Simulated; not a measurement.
## Geometry relaxation, with input and output: Si₂C (part 1 of 2)

Si₂C (6 atoms in the cell), computed with DFT PBE, scalar-relativistic, plane waves, PAW, no spin polarisation.

The structure was made by a generator, so it may or may not be a known phase.

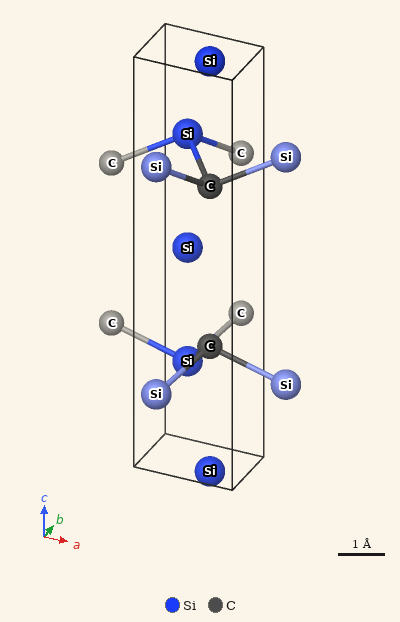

Fig. 1: The input geometry (ball-and-stick view of the cell of the calculation, seen slightly off an axis; neighbours outside the cell are drawn fainter). An atom can appear more than once, as a periodic image.

## Input file
```yaml
crystal:
  lattice:
    - [2.9915206998, 0.0, 0.0]
    - [-1.4957603499, 2.5907329219, 0.0]
    - [0.0, 0.0, 9.3661835304]
  atoms:
    - { symbol: Si, position: [0.3333333333, 0.6666666667, 0.7772238067] }
    - { symbol: Si, position: [0.3333333333, 0.6666666667, 0.2227761933] }
    - { symbol: Si, position: [0.3333333333, 0.6666666667, 0.5] }
    - { symbol: Si, position: [0.6666666667, 0.3333333333, 0.0] }
    - { symbol: C, position: [0.6666666667, 0.3333333333, 0.3048755122] }
    - { symbol: C, position: [0.6666666667, 0.3333333333, 0.6951244878] }
basis:
  ecutwfc: 420
kpoints:
  mp_grid: { grid: [12, 12, 4] }
hamiltonian:
  xc: pbe
scf:
  occupations: { method: gaussian, width: 0.1 }
output:
  forces: true
  stress: true
  eigenvalues: true
  write_density: true
  write_potential: true
  elf: true
  volumetric_format: npy
relax:
  adjacent_minimum: "off"
  f_tol: 0.01
  max_steps: 80
  cell: { stress_tol: 0.05 }
```

Command:
```bash
dft run input.yaml --threads 1 --pin off --max-ram 2560MiB --backend cpu --events-out ev --progress --plain --runs-dir out
```

## The program's output
```
Engine: dft, x86_64-unknown-linux-gnu
Pseudopotentials: kind: paw
Pseudopotential: Si, paw, valence charge 4, recommended cutoff 420 eV (normal), Si.paw
Pseudopotential: C, paw, valence charge 4, recommended cutoff 420 eV (normal), C.paw
Functional definition: PBE
  parameter kappa = 0.804
  parameter beta = 0.06672455060314922
  exchange = pbe_x(kappa = kappa, mu = beta*pi^2/3)
  correlation = pbe_c(beta = beta)
Crystal: 6 atoms, lattice volume = 72.590 Å³
Basis set: ecut = 420 eV, 1375 PW (Γ), exchange–correlation on 40×40×128 points (8 copies of the dense FFT grid, shifted against one another)
Bands: 18, of which v1, the nominal top of the filled ones, is band 12 counted from 1 (11 counted from 0)
Symmetry: 12 space group operations
Space group: P-6m2 (ITA 187), of the structure as read, at distance tolerance 4.2e-5 Å
k-points: 57 of 576 (time reversal used)
Non-local potential: Si, projectors of the file, l = 0: 2, l = 1: 2, l = 2: 2
Non-local potential: C, projectors of the file, l = 0: 2, l = 1: 2, l = 2: 1
PAW form: soft (Blöchl's): semilocal exchange-correlation on the pseudo side does not see the compensation charge
PAW one-centre angular grid: Si, 110 points (default); XC on 64 Gauss nodes
PAW one-centre angular grid: C, 110 points (default); XC on 64 Gauss nodes
Initial density: superposition of atomic densities (neutral atoms: chi_scale 0, normalization atom), corrected by the library's trained network
Initial wavefunctions: pseudopotential atomic-orbital guess
Functional: x = pbe(κ = 0.804, μ = 0.2195149727645171), c = pbe(β = 0.06672455060314922)
SCF iter   1: F=—  HF=-3040.728751 eV  |F-HF|=—  |Δ(HF+E_count)|=         —  Δρ=4.93e-3  dr2=5.90e-2  ethr=1.77e-3  ⟨swp⟩=5.9  Hψ=6031  notcnv=0
preconditioner: auto → none  [metal: Δε(μ)=0.040 eV  Ē_g=9.438 eV  σ=0.100 eV  W_gap=0.22  n_scr=6 (ndim 8)  ℏωp=21.4 eV  f_vac=0.000  D(μ)=1.31/eV (n_scr^D=4)  sad-step TF]
SCF iter   2: F=—  HF=-3040.726614 eV  |F-HF|=—  |Δ(HF+E_count)|=   2.14e-3  Δρ=3.26e-3  dr2=4.10e-2  ethr=2.46e-4  ⟨swp⟩=1.0  Hψ=1482  notcnv=0
SCF iter   3: F=—  HF=-3040.725692 eV  |F-HF|=—  |Δ(HF+E_count)|=   9.22e-4  Δρ=1.86e-3  dr2=3.87e-2  ethr=1.71e-4  ⟨swp⟩=2.1  Hψ=1175  notcnv=0
SCF iter   4: F=—  HF=-3040.722646 eV  |F-HF|=—  |Δ(HF+E_count)|=   3.05e-3  Δρ=4.86e-4  dr2=1.73e-3  ethr=1.61e-4  ⟨swp⟩=1.0  Hψ=960  notcnv=0
SCF iter   5: F=—  HF=-3040.722502 eV  |F-HF|=—  |Δ(HF+E_count)|=   1.44e-4  Δρ=1.34e-4  dr2=1.09e-4  ethr=7.20e-6  ⟨swp⟩=1.0  Hψ=997  notcnv=0
SCF iter   6: F=—  HF=-3040.722499 eV  |F-HF|=—  |Δ(HF+E_count)|=   3.09e-6  Δρ=2.13e-5  dr2=5.41e-7  ethr=4.55e-7  ⟨swp⟩=1.8  Hψ=1121  notcnv=0
SCF iter   7: F=—  HF=-3040.722579 eV  |F-HF|=—  |Δ(HF+E_count)|=   7.95e-5  Δρ=5.59e-6  dr2=1.76e-8  ethr=4.17e-10  ⟨swp⟩=12.4  Hψ=7831  notcnv=0
SCF iter   8: F=-3040.722579 eV  HF=-3040.722579 eV  |F-HF|=7.96e-11  |Δ(HF+E_count)|=   5.99e-9  Δρ=1.04e-6  dr2=7.33e-10  ethr=7.35e-11  ⟨swp⟩=5.5  Hψ=5449  notcnv=0
SCF 1 converged in 8 iterations: F = -3040.722579 eV  dr2 = 7.33e-10
  greatest PAW one-centre occupation: 0.711 electrons in one spin orbital (limit 2), on the Si atom at site 2 (counted from 0), in its partial waves of l = 0
relax step   1: F+E_penalty+E_count = -3040.72257892 eV  Δ(F+E_penalty+E_count) = +0.000e0 eV  max|allowed force component| = 1.227e-1 eV/Å  Δτ_max = 0.0000 Å  P = +0.000 GPa  Ω = 72.590 Å³  (8 SCF iters, dr2 threshold 1.00e-7 eV, accepted)
Crystal: 6 atoms, lattice volume = 72.769 Å³
Initial density: handed on by an earlier stage of this run
Initial wavefunctions: those handed on with the density
iter 1 solved again at ethr=2.62e-5 eV; its pass at ethr=3.10e-3 eV (dr2=6.30e-3 eV) is discarded
SCF iter   1: F=—  HF=-3040.725923 eV  |F-HF|=—  |Δ(HF+E_count)|=         —  Δρ=1.75e-3  dr2=6.76e-3  ethr=2.62e-5  ⟨swp⟩=1.8  Hψ=5989  notcnv=0
preconditioner: auto → none  [metal: Δε(μ)=0.033 eV  Ē_g=9.423 eV  σ=0.100 eV  W_gap=0.18  n_scr=6 (ndim 8)  ℏωp=21.3 eV  f_vac=0.000  D(μ)=1.77/eV (n_scr^D=6)]
SCF iter   2: F=—  HF=-3040.725466 eV  |F-HF|=—  |Δ(HF+E_count)|=   4.57e-4  Δρ=7.48e-4  dr2=3.55e-3  ethr=2.62e-5  ⟨swp⟩=2.2  Hψ=1348  notcnv=0
SCF iter   3: F=—  HF=-3040.725177 eV  |F-HF|=—  |Δ(HF+E_count)|=   2.89e-4  Δρ=4.68e-4  dr2=9.51e-5  ethr=1.48e-5  ⟨swp⟩=1.0  Hψ=1032  notcnv=0
SCF iter   4: F=—  HF=-3040.725246 eV  |F-HF|=—  |Δ(HF+E_count)|=   6.91e-5  Δρ=9.16e-5  dr2=1.95e-6  ethr=3.96e-7  ⟨swp⟩=2.3  Hψ=1626  notcnv=0
iter 5 did not close the SCF: its close was put off for the readings that it lacked (scf_convergence_deferred on its scf_iter line)
SCF iter   5: F=-3040.725247 eV  HF=-3040.725247 eV  |F-HF|=4.06e-9  |Δ(HF+E_count)|=   7.99e-7  Δρ=1.46e-5  dr2=7.92e-8  ethr=8.13e-9  ⟨swp⟩=2.2  Hψ=1667  notcnv=0
SCF iter   6: F=-3040.725247 eV  HF=-3040.725247 eV  |F-HF|=6.09e-11  |Δ(HF+E_count)|=   1.94e-8  Δρ=2.67e-6  dr2=2.64e-9  ethr=3.30e-10  ⟨swp⟩=6.0  Hψ=6078  notcnv=0
SCF 2 converged in 6 iterations: F = -3040.725247 eV  dr2 = 2.64e-9
relax step   2: F+E_penalty+E_count = -3040.72524698 eV  Δ(F+E_penalty+E_count) = -2.668e-3 eV  max|allowed force component| = 9.445e-2 eV/Å  Δτ_max = 0.0125 Å  P = -0.142 GPa  Ω = 72.769 Å³  energy of the carried Pulay correction = -1.852e-4 eV  (6 SCF iters, dr2 threshold 6.00e-7 eV, accepted)
[... from here on the SCF iterations and repeated set-up lines of each step are left out, up to the last step ...]
SCF 3 converged in 6 iterations: F = -3040.725652 eV  dr2 = 1.28e-10
relax step   3: F+E_penalty+E_count = -3040.72565173 eV  Δ(F+E_penalty+E_count) = -4.047e-4 eV  max|allowed force component| = 5.560e-2 eV/Å  Δτ_max = 0.0041 Å  P = -0.120 GPa  Ω = 72.840 Å³  energy of the carried Pulay correction = -2.587e-4 eV  (6 SCF iters, dr2 threshold 5.58e-7 eV, accepted)
SCF 4 converged in 6 iterations: F = -3040.726182 eV  dr2 = 3.94e-10
relax step   4: F+E_penalty+E_count = -3040.72618239 eV  Δ(F+E_penalty+E_count) = -5.307e-4 eV  max|allowed force component| = 3.378e-2 eV/Å  Δτ_max = 0.0050 Å  P = +0.127 GPa  Ω = 72.877 Å³  energy of the carried Pulay correction = -2.969e-4 eV  (6 SCF iters, dr2 threshold 1.93e-7 eV, accepted)
SCF 5 converged in 6 iterations: F = -3040.727643 eV  dr2 = 6.03e-8
relax step   5: F+E_penalty+E_count = -3040.72764341 eV  Δ(F+E_penalty+E_count) = -1.461e-3 eV  max|allowed force component| = 6.754e-2 eV/Å  Δτ_max = 0.0223 Å  P = +0.494 GPa  Ω = 73.360 Å³  energy of the carried Pulay correction = -7.946e-4 eV  (6 SCF iters, dr2 threshold 2.65e-7 eV, accepted)
SCF 6 converged in 8 iterations: F = -3040.720551 eV  dr2 = 3.59e-9
relax step   6: F+E_penalty+E_count = -3040.72055084 eV  Δ(F+E_penalty+E_count) = +7.093e-3 eV  max|allowed force component| = 3.600e-1 eV/Å  Δτ_max = 0.1669 Å  P = +2.040 GPa  Ω = 77.374 Å³  energy of the carried Pulay correction = -4.807e-3 eV  (8 SCF iters, dr2 threshold 6.00e-7 eV, rejected (line search))
SCF 7 converged in 9 iterations: F = -3040.729418 eV  dr2 = 4.18e-11
relax step   7: F+E_penalty+E_count = -3040.72941805 eV  Δ(F+E_penalty+E_count) = -1.775e-3 eV  max|allowed force component| = 1.858e-1 eV/Å  Δτ_max = 0.0820 Å  P = +0.830 GPa  Ω = 75.391 Å³  energy of the carried Pulay correction = -2.852e-3 eV  (9 SCF iters, accepted)
SCF 8 converged in 6 iterations: F = -3040.730983 eV  dr2 = 3.11e-10
relax step   8: F+E_penalty+E_count = -3040.73098330 eV  Δ(F+E_penalty+E_count) = -1.565e-3 eV  max|allowed force component| = 1.341e-1 eV/Å  Δτ_max = 0.0032 Å  P = +0.708 GPa  Ω = 75.410 Å³  energy of the carried Pulay correction = -2.871e-3 eV  (6 SCF iters, dr2 threshold 6.00e-7 eV, accepted)
SCF 9 converged in 6 iterations: F = -3040.733055 eV  dr2 = 3.09e-8
relax step   9: F+E_penalty+E_count = -3040.73305513 eV  Δ(F+E_penalty+E_count) = -2.072e-3 eV  max|allowed force component| = 2.438e-2 eV/Å  Δτ_max = 0.0281 Å  P = -0.018 GPa  Ω = 76.428 Å³  energy of the carried Pulay correction = -3.881e-3 eV  (6 SCF iters, dr2 threshold 6.00e-7 eV, accepted)
SCF 10 converged in 7 iterations: F = -3040.736488 eV  dr2 = 1.60e-8
relax step  10: F+E_penalty+E_count = -3040.73648789 eV  Δ(F+E_penalty+E_count) = -3.433e-3 eV  max|allowed force component| = 1.160e-1 eV/Å  Δτ_max = 0.1010 Å  P = -0.369 GPa  Ω = 79.236 Å³  energy of the carried Pulay correction = -6.596e-3 eV  (7 SCF iters, dr2 threshold 3.72e-8 eV, accepted)
SCF 11 converged in 8 iterations: F = -3040.796302 eV  dr2 = 1.27e-8
relax step  11: F+E_penalty+E_count = -3040.79630181 eV  Δ(F+E_penalty+E_count) = -5.981e-2 eV  max|allowed force component| = 3.810e-1 eV/Å  Δτ_max = 0.1686 Å  P = -0.812 GPa  Ω = 84.045 Å³  energy of the carried Pulay correction = -1.102e-2 eV  (8 SCF iters, dr2 threshold 6.00e-7 eV, accepted)
SCF 12 converged in 7 iterations: F = -3040.969093 eV  dr2 = 2.13e-7
relax step  12: F+E_penalty+E_count = -3040.96909350 eV  Δ(F+E_penalty+E_count) = -1.728e-1 eV  max|allowed force component| = 8.527e-1 eV/Å  Δτ_max = 0.1951 Å  P = -1.954 GPa  Ω = 89.378 Å³  energy of the carried Pulay correction = -1.563e-2 eV  (7 SCF iters, dr2 threshold 6.00e-7 eV, accepted)
SCF 13 converged in 9 iterations: F = -3041.361912 eV  dr2 = 1.02e-7
relax step  13: F+E_penalty+E_count = -3041.36191193 eV  Δ(F+E_penalty+E_count) = -3.928e-1 eV  max|allowed force component| = 1.427e0 eV/Å  Δτ_max = 0.1949 Å  P = -6.658 GPa  Ω = 94.484 Å³  energy of the carried Pulay correction = -1.976e-2 eV  (9 SCF iters, dr2 threshold 6.00e-7 eV, accepted)
SCF 14 converged in 7 iterations: F = -3041.832963 eV  dr2 = 5.77e-7
relax step  14: F+E_penalty+E_count = -3041.83296272 eV  Δ(F+E_penalty+E_count) = -4.711e-1 eV  max|allowed force component| = 8.317e-1 eV/Å  Δτ_max = 0.1945 Å  P = -12.986 GPa  Ω = 96.784 Å³  energy of the carried Pulay correction = -2.155e-2 eV  (7 SCF iters, dr2 threshold 6.00e-7 eV, accepted)
SCF 15 converged in 7 iterations: F = -3042.596540 eV  dr2 = 1.59e-7
relax step  15: F+E_penalty+E_count = -3042.59653991 eV  Δ(F+E_penalty+E_count) = -7.636e-1 eV  max|allowed force component| = 1.468e0 eV/Å  Δτ_max = 0.1952 Å  P = -11.067 GPa  Ω = 86.212 Å³  energy of the carried Pulay correction = -1.293e-2 eV  (7 SCF iters, dr2 threshold 6.00e-7 eV, accepted)
SCF 16 converged in 7 iterations: F = -3043.139287 eV  dr2 = 5.97e-8
relax step  16: F+E_penalty+E_count = -3043.13928668 eV  Δ(F+E_penalty+E_count) = -5.427e-1 eV  max|allowed force component| = 1.061e0 eV/Å  Δτ_max = 0.0549 Å  P = -1.736 GPa  Ω = 80.710 Å³  energy of the carried Pulay correction = -7.981e-3 eV  (7 SCF iters, dr2 threshold 6.00e-7 eV, accepted)
SCF 17 converged in 6 iterations: F = -3043.554147 eV  dr2 = 1.82e-7
relax step  17: F+E_penalty+E_count = -3043.55414718 eV  Δ(F+E_penalty+E_count) = -4.149e-1 eV  max|allowed force component| = 6.759e-1 eV/Å  Δτ_max = 0.0827 Å  P = -0.589 GPa  Ω = 78.167 Å³  energy of the carried Pulay correction = -5.575e-3 eV  (6 SCF iters, dr2 threshold 6.00e-7 eV, accepted)
SCF 18 converged in 7 iterations: F = -3043.402314 eV  dr2 = 6.93e-8
relax step  18: F+E_penalty+E_count = -3043.40231392 eV  Δ(F+E_penalty+E_count) = +1.518e-1 eV  max|allowed force component| = 1.202e0 eV/Å  Δτ_max = 0.1956 Å  P = +1.936 GPa  Ω = 77.482 Å³  energy of the carried Pulay correction = -4.911e-3 eV  (7 SCF iters, dr2 threshold 6.00e-7 eV, rejected (line search))
SCF 19 converged in 9 iterations: F = -3043.659806 eV  dr2 = 5.42e-11
relax step  19: F+E_penalty+E_count = -3043.65980640 eV  Δ(F+E_penalty+E_count) = -1.057e-1 eV  max|allowed force component| = 1.008e-1 eV/Å  Δτ_max = 0.0610 Å  P = +0.143 GPa  Ω = 77.621 Å³  energy of the carried Pulay correction = -5.046e-3 eV  (9 SCF iters, accepted)
SCF 20 converged in 6 iterations: F = -3043.660992 eV  dr2 = 8.38e-9
relax step  20: F+E_penalty+E_count = -3043.66099198 eV  Δ(F+E_penalty+E_count) = -1.186e-3 eV  max|allowed force component| = 8.148e-2 eV/Å  Δτ_max = 0.0144 Å  P = -0.074 GPa  Ω = 77.644 Å³  energy of the carried Pulay correction = -5.069e-3 eV  (6 SCF iters, dr2 threshold 6.00e-7 eV, accepted)
SCF 21 converged in 6 iterations: F = -3043.661686 eV  dr2 = 5.07e-10
relax step  21: F+E_penalty+E_count = -3043.66168578 eV  Δ(F+E_penalty+E_count) = -6.938e-4 eV  max|allowed force component| = 1.039e-3 eV/Å  Δτ_max = 0.0051 Å  P = -0.047 GPa  Ω = 77.686 Å³  energy of the carried Pulay correction = -5.110e-3 eV  (6 SCF iters, dr2 threshold 6.00e-7 eV, accepted)
SCF 22 converged in 6 iterations: F = -3043.661718 eV  dr2 = 2.35e-11
relax step  22: F+E_penalty+E_count = -3043.66171774 eV  Δ(F+E_penalty+E_count) = -3.196e-5 eV  max|allowed force component| = 3.621e-4 eV/Å  Δτ_max = 0.0002 Å  P = +0.000 GPa  Ω = 77.661 Å³  energy of the carried Pulay correction = -5.085e-3 eV  (6 SCF iters, accepted)
SCF 23 converged in 7 iterations: F = -3043.670116 eV  dr2 = 6.37e-12
relax step  23: F+E_penalty+E_count = -3043.67011639 eV  Δ(F+E_penalty+E_count) = -8.399e-3 eV  max|allowed force component| = 1.745e-3 eV/Å  Δτ_max = 0.0000 Å  P = +0.154 GPa  Ω = 77.661 Å³  stress off target by 2.64e-1 GPa  SCF on the basis re-selected at this cell (its energy is not comparable with the rows above)  (7 SCF iters)
SCF 24 converged in 6 iterations: F = -3043.670097 eV  dr2 = 4.85e-11
relax step  24: F+E_penalty+E_count = -3043.67009660 eV  Δ(F+E_penalty+E_count) = +1.979e-5 eV  max|allowed force component| = 1.325e-3 eV/Å  Δτ_max = 0.0002 Å  P = +0.008 GPa  Ω = 77.731 Å³  energy of the carried Pulay correction = -6.746e-5 eV  (6 SCF iters, dr2 threshold 1.74e-7 eV, accepted)
iter 1 solved again at ethr=4.19e-7 eV; its pass at ethr=3.10e-3 eV (dr2=1.01e-4 eV) is discarded
SCF iter   1: F=—  HF=-3043.670248 eV  |F-HF|=—  |Δ(HF+E_count)|=         —  Δρ=4.00e-6  dr2=4.21e-9  ethr=4.19e-7  ⟨swp⟩=3.0  Hψ=8803  notcnv=0
eigensolver tolerance schedule: the retry pair's looser diagonalisation over-reported the residual by 23922.29 of it (diagonalisation noise at an unbounded share of the residual, at the tolerance the schedule requests for it); recorded, not acted on — ethr = c·dr2/N_el stays at c = 1.0e-1
preconditioner: auto → none  [metal: Δε(μ)=0.049 eV  Ē_g=9.867 eV  σ=0.100 eV  W_gap=0.26  n_scr=6 (ndim 8)  ℏωp=20.6 eV  f_vac=0.000  D(μ)=1.10/eV (n_scr^D=4)]
SCF iter   2: F=—  HF=-3043.670163 eV  |F-HF|=—  |Δ(HF+E_count)|=   8.54e-5  Δρ=2.03e-6  dr2=1.41e-9  ethr=1.75e-11  ⟨swp⟩=3.1  Hψ=2317  notcnv=0
SCF iter   3: F=—  HF=-3043.670163 eV  |F-HF|=—  |Δ(HF+E_count)|=  2.96e-10  Δρ=1.33e-6  dr2=3.59e-10  ethr=5.88e-12  ⟨swp⟩=1.0  Hψ=1026  notcnv=0
SCF iter   4: F=—  HF=-3043.670163 eV  |F-HF|=—  |Δ(HF+E_count)|=  5.09e-10  Δρ=2.48e-7  dr2=3.77e-10  ethr=1.49e-12  ⟨swp⟩=2.8  Hψ=1694  notcnv=0
iter 5 did not close the SCF: its close was put off for the readings that it lacked (scf_convergence_deferred on its scf_iter line)
SCF iter   5: F=-3043.670163 eV  HF=-3043.670163 eV  |F-HF|=1.59e-11  |Δ(HF+E_count)|=  2.09e-11  Δρ=1.29e-7  dr2=2.03e-11  ethr=1.49e-12  ⟨swp⟩=1.9  Hψ=1118  notcnv=0
SCF iter   6: F=-3043.670163 eV  HF=-3043.670163 eV  |F-HF|=9.09e-13  |Δ(HF+E_count)|=  2.73e-12  Δρ=5.72e-8  dr2=1.96e-12  ethr=1.00e-12  ⟨swp⟩=4.0  Hψ=4196  notcnv=0
SCF 25 converged in 6 iterations: F = -3043.670163 eV  dr2 = 1.96e-12
  greatest PAW one-centre occupation: 0.655 electrons in one spin orbital (limit 2), on the C atom at site 4 (counted from 0), in its partial waves of l = 0
relax step  25: F+E_penalty+E_count = -3043.67016305 eV  Δ(F+E_penalty+E_count) = -6.645e-5 eV  max|allowed force component| = 1.312e-3 eV/Å  Δτ_max = 0.0000 Å  P = +0.009 GPa  Ω = 77.731 Å³  stress off target by 2.15e-2 GPa  SCF on the basis re-selected at this cell (its energy is not comparable with the rows above)  (6 SCF iters)
```

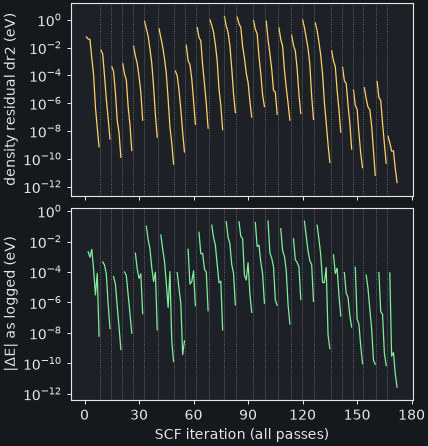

Fig. 2: Convergence of the self-consistent field: density residual dr2 and size of the energy change against the SCF iteration. The dotted lines part the SCF passes of the relaxation: geometry steps, rejected trials and re-solves on a re-selected basis. The 25 passes take 6 to 9 iterations each, 172 in all.

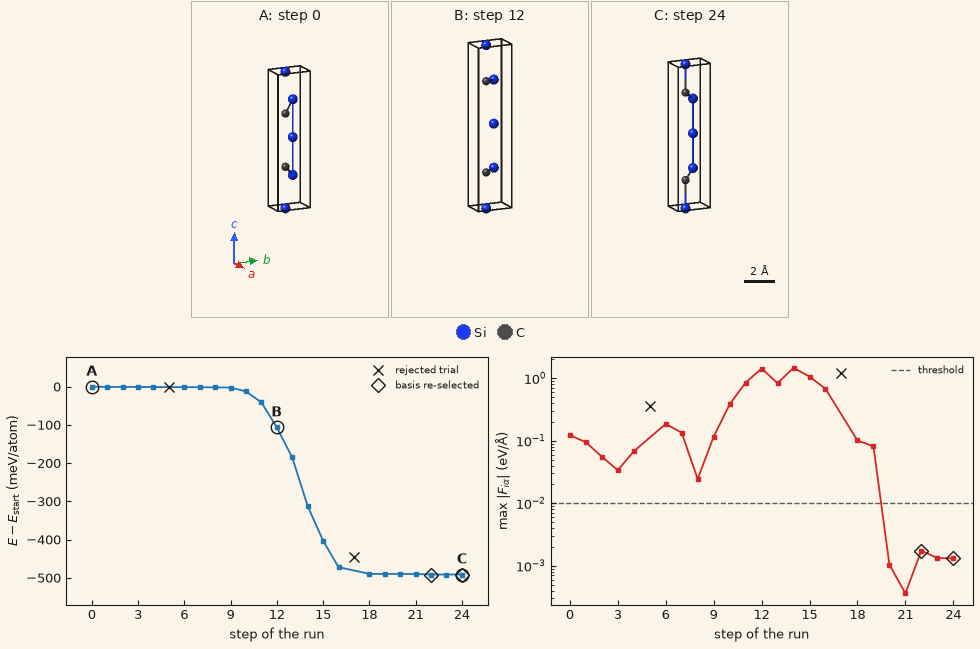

Fig. 3: Frames of the relaxation (ball-and-stick view of the cell of the calculation, seen slightly off an axis) above the curves, on which the letters mark them (the first geometry is step 0 here and step 1 in the log).

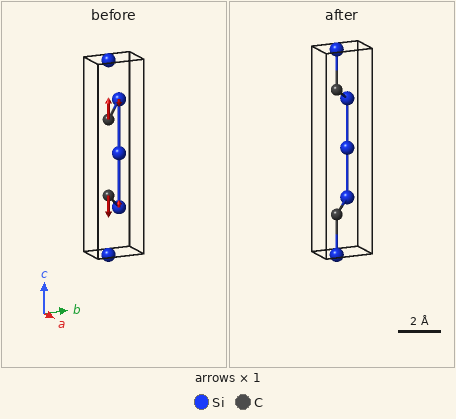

Fig. 4: Before (left) and after (right) the relaxation, at one scale (ball-and-stick view of the cell of the calculation, seen slightly off an axis). The red arrows give the displacements (without the part carried along by the change of the cell), at true length. After 22 geometry steps the energy has fallen by 491 meV per atom. The largest force component goes from 0.12 to 0.0013 eV/Å. Pressure: 0.00 GPa at the start and 0.01 GPa at the end. The line search rejected the trial steps at points 5, 17 (counted from 0) and went back. The largest moves relative to the cell, 1.07 Å, are those of C5 and C6. By element the largest moves are C 1.07 Å, Si 0.36 Å. The volume changes by +7.1 %, with a = b 2.992 → 3.013 Å (+0.7 %), c 9.366 → 9.886 Å (+5.6 %). Among the contacts that change: Si4–C5 2.856 → 1.941 Å, Si1–Si3 2.597 → 2.383 Å, Si1–C6 1.891 → 1.846 Å. New near contacts form: Si4–C5 (2.86 → 1.94 Å), Si4–C6 (2.86 → 1.94 Å). Among the angles that change: Si3–Si1–C6 66.0° → 109.6°, Si2–C5–Si2 104.6° → 109.4°, C6–Si1–C6 104.6° → 109.4°. The space group stays P-6m2 (No. 187). The energy change given includes the shifts at the re-selections in mid-walk, which come without any move. A last SCF at the same geometry on a re-selected plane-wave basis shifts the energy by next to nothing (0.0 meV per atom). (Atoms are counted from 1 in the order of the input.)

```
basis re-selected at this cell: Δ(F+E_penalty+E_count) = -6.645e-5 eV, ΔP = +0.001 GPa vs the last step (what re-selecting the basis moved, of the pressure what is left beyond the Pulay correction that the steps carried, after the strain that the cell walked since its last selection, with what the two solves' SCF thresholds leave and, on support functions, any second-order correction that the steps lacked; it is no measure of the basis error at this ecutwfc). This SCF's stress stands 2.15e-2 GPa from its target on what of the cell is left free (relax.cell.stress_tol is 5.00e-2 GPa) and its largest allowed force component is 1.31e-3 eV/Å (relax.f_tol is 1.00e-2 eV/Å): within both
SCF converged after 6 iterations
Free energy (F): -3043.670163 eV
Harris-Foulkes:  -3043.670163 eV  (|F-HF|=9.09e-13)
Internal energy: -3043.664668 eV  (E = F + TS)
E sigma→0 (E₀):  -3043.667415 eV
Entropy (-TS):   -0.005495 eV (-0.916 meV/atom)
Fermi energy:    9.271528 eV
```

Time and hardware: the PBE cell relaxation behind this (6 atoms in its input) needed 6.2 min of wall time on one thread of Intel Xeon at 2.5 GHz (Skylake/Cascade Lake), with a peak memory of 0.39 GiB. The host was shared, and the program was a development build.
